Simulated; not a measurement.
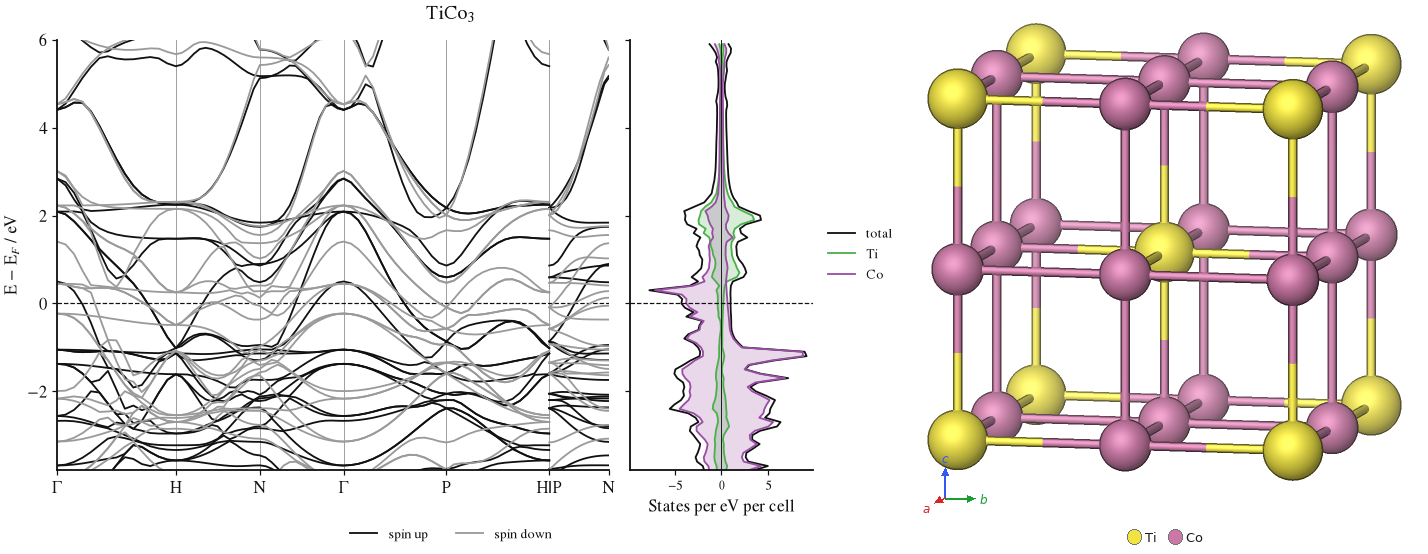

Band structure and density of states of TiCo3, space group Im-3m (No. 229), 4 atoms in the cell, beside the structure. Level of theory: DFT PBE, scalar-relativistic, plane waves, PAW, spin-polarised, 14×14×14 k mesh. Energies are counted from the Fermi level. The partial curves are projected on Löwdin-orthogonalised atomic shells. Spin-down states are drawn negative.

A metal: bands cross the Fermi level along this path. Bands cross the Fermi level on every line of the path. At Γ the nearest levels lie 0.23 eV below and 0.45 eV above the Fermi level. The density of states at the Fermi level isn't well fixed here: it changes fast, and within 0.3 eV it runs from 4 to 8.7 per eV and cell.

The structure is an invented one, so it need not be a known or stable phase.

Timing: the run behind this (4 atoms in its input, 2 SCF iterations) took 81 s (wall time) on one thread of Intel Xeon Platinum 8488C (Sapphire Rapids), with a peak memory of 0.7 GiB. The host was shared, so the time is rough. The program was a development build.
